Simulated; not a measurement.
F31Li32: several calculations on one system

Part 1: Relaxation

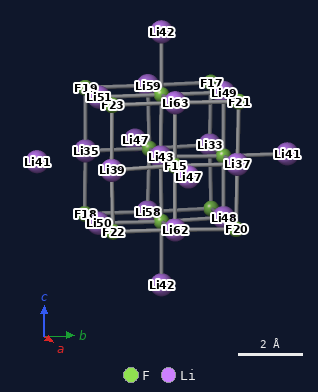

Starting structure of a defect cell of composition F₃₁Li₃₂ (cell charge +1). The picture is a ball-and-stick view of the atoms within 4.2 Å of the atom that moves most (axes of the cell of the calculation (origin shifted)), seen slightly off an axis.

Theory: DFT, PBEsol, PAW, plane waves.

Settings: plane-wave cutoff 420 eV; k-point mesh 1 × 1 × 1; mesh shifted by (0.25, 0.25, 0.25); no spin polarisation; atoms relaxed in a fixed cell; force threshold 0.03 eV/Å; at most 80 steps.

```
F Li
1.0
     8.01519    0.00000    0.00000
     0.00000    8.01519    0.00000
     0.00000    0.00000    8.01519
F Li
31 32
Direct
  0.24989 0.00131 0.99956
  0.24626 0.99873 0.49751
  0.25068 0.49949 0.99993
  0.75091 0.00010 0.00046
  0.75094 0.99847 0.50229
  0.74808 0.50274 0.00136
  0.75057 0.50148 0.50043
  0.99772 0.24919 0.99972
  0.00084 0.25123 0.49958
  0.00036 0.74902 0.00077
  0.00087 0.75456 0.49864
  0.50160 0.25274 0.00276
  0.50221 0.24777 0.50185
  0.49793 0.75257 0.00361
  0.49851 0.74997 0.50435
  0.99698 0.00236 0.25373
  0.00226 0.00001 0.75279
  0.99453 0.49754 0.24824
  0.99741 0.49894 0.74697
  0.49573 0.99583 0.24525
  0.50639 0.00453 0.75037
  0.50070 0.50269 0.25085
  0.49866 0.49934 0.75102
  0.24820 0.24824 0.24841
  0.24917 0.25278 0.74890
  0.25053 0.74994 0.24651
  0.24868 0.75050 0.74781
  0.75328 0.24696 0.25153
  0.74776 0.25028 0.74483
  0.74840 0.75071 0.25054
  0.75575 0.74931 0.74474
  0.00089 0.99443 0.00118
  0.99488 0.99736 0.50531
  0.99868 0.50177 0.99668
  0.99695 0.49987 0.49758
  0.50049 0.00056 0.00100
  0.49644 0.00088 0.50177
  0.50136 0.50161 0.00381
  0.50080 0.49736 0.49402
  0.25145 0.25077 0.00027
  0.25090 0.25220 0.49936
  0.24861 0.75024 0.99695
  0.24799 0.74659 0.50288
  0.74992 0.25158 0.00038
  0.75050 0.24933 0.50428
  0.75013 0.75383 0.00132
  0.75082 0.75066 0.49622
  0.24589 0.99888 0.25469
  0.24824 0.99884 0.74899
  0.25162 0.49752 0.24845
  0.24881 0.50005 0.74639
  0.75179 0.99996 0.25000
  0.74933 0.99862 0.75286
  0.75263 0.50131 0.24837
  0.75325 0.50410 0.74554
  0.99795 0.24466 0.24722
  0.00004 0.24992 0.74770
  0.00185 0.74713 0.24905
  0.99836 0.74908 0.74802
  0.49486 0.25684 0.24863
  0.50426 0.25250 0.75231
  0.50018 0.75101 0.25054
  0.49818 0.75167 0.75303
```

Question: What does the optimiser find from here?

Answer: The largest move is that of Li43, 0.22 Å roughly along +b. Largest moves by element: Li 0.22 Å, F 0.11 Å. The lattice vectors keep their values. Among the contacts that change: F2–Li41 2.032 → 1.818 Å, F2–Li43 2.021 → 1.818 Å, F11–Li33 1.947 → 2.053 Å, F18–Li50 2.061 → 1.969 Å. Bond angles that change, for instance: Li43–F27–Li51 88.8° → 103.7°, Li39–F15–Li43 89.7° → 103.6°, F26–Li43–F27 178.2° → 166.4°. Over 3 geometry steps the energy falls by 1.515 eV per cell of the calculation. The largest force component goes from 1.6 to 0.0015 eV/Å. The run took 16 s on 7 threads of Arm Neoverse-V2, peak memory 1.1 GiB.

The end point in the same view:

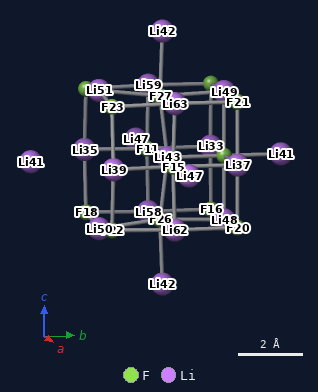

Limits of the set-up: the periodic images lie only 8.0 Å apart, so the values are limited by the cell's size; the cell is charged, on a uniform background, and energies carry no finite-size correction.

Part 2: Relaxation

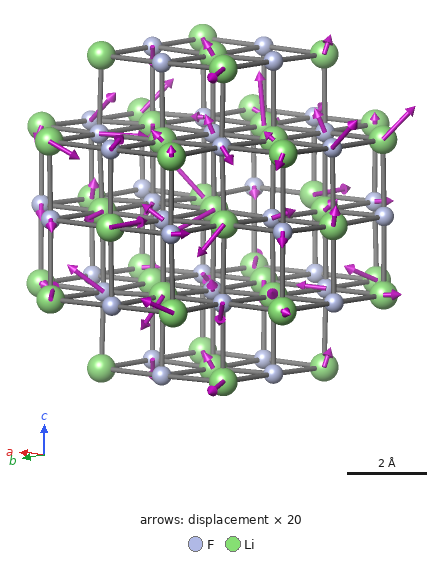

A relaxation of a defect cell of composition F$_{31}$Li$_{32}$. The starting structure is drawn; purple arrows show the displacements, magnified 20 times.

A ball-and-stick model of the atoms within 5.0 Å of the atom that moves most (axes of the cell of the calculation), seen from a free direction.

These are results of DFT, PBEsol, PAW, plane waves, not measurements. (plane-wave cutoff 420 eV; k-point mesh 1 × 1 × 1; mesh shifted by (0.25, 0.25, 0.25); collinear spin; atoms relaxed in a fixed cell; force threshold 0.03 eV/Å; at most 80 steps)

What happened in the run?

The energy falls by 0.199 eV per cell of the calculation in 3 geometry steps. The largest force component goes from 0.29 to 0.018 eV/Å. A Li atom moves most: 0.077 Å roughly along [1 3 −1]. By element the largest moves are Li 0.077 Å, F 0.063 Å. The cell stays as it was. Near-neighbour distances that change, for instance: F–Li 2.092 → 2.009 Å, F–Li 2.032 → 1.962 Å, F–Li 1.946 → 2.011 Å, F–Li 2.070 → 2.006 Å. Among the angles between lasting bonds that change: Li–F–Li 93.2° → 89.1°, Li–F–Li 176.0° → 179.8°, F–Li–F 176.3° → 179.8°.

Limits of the set-up: the periodic images lie only 8.0 Å apart, so the values are limited by the cell's size.

Part 3: Defect

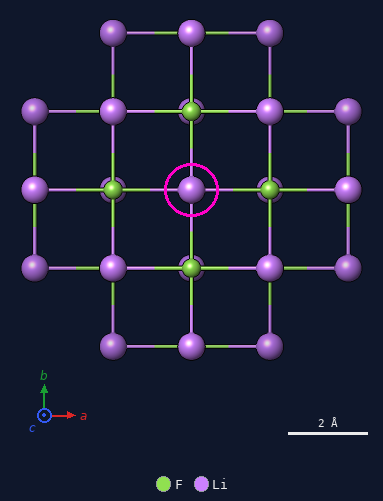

Perfect LiF. The picture is a ball-and-stick view of the atoms within 4.6 Å of one point, in a slice 5.0 Å thick across the line of sight, seen along the c axis.

The calculation used DFT, PBEsol, PAW, plane waves. Settings: plane-wave cutoff 420 eV; k-point mesh 1 × 1 × 1; mesh shifted by (0.25, 0.25, 0.25); collinear spin. Fermi-Dirac smearing of 0.01 eV. The axes drawn are those of the host's conventional cell.

A fluorine atom is taken out (a vacancy) at the ringed place, in charge state 0. The supercell has 64 sites, and the atoms are relaxed at the host's cell.

> Predict the relaxed surroundings of the defect.

Around the empty F site the host had 6 Li at 2.00 Å; after relaxation the nearest atoms are 6 Li at 2.04 to 2.05 Å. Of the host's atoms, a lithium atom moves furthest from its site, by 0.04 Å. The cell's net moment is 1.00 μB.

The relaxed defect, seen from the same direction:

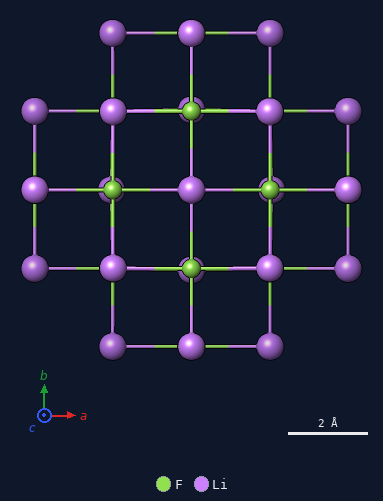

Limits of the set-up: the periodic images lie only 8.0 Å apart, so the values are limited by the cell's size.
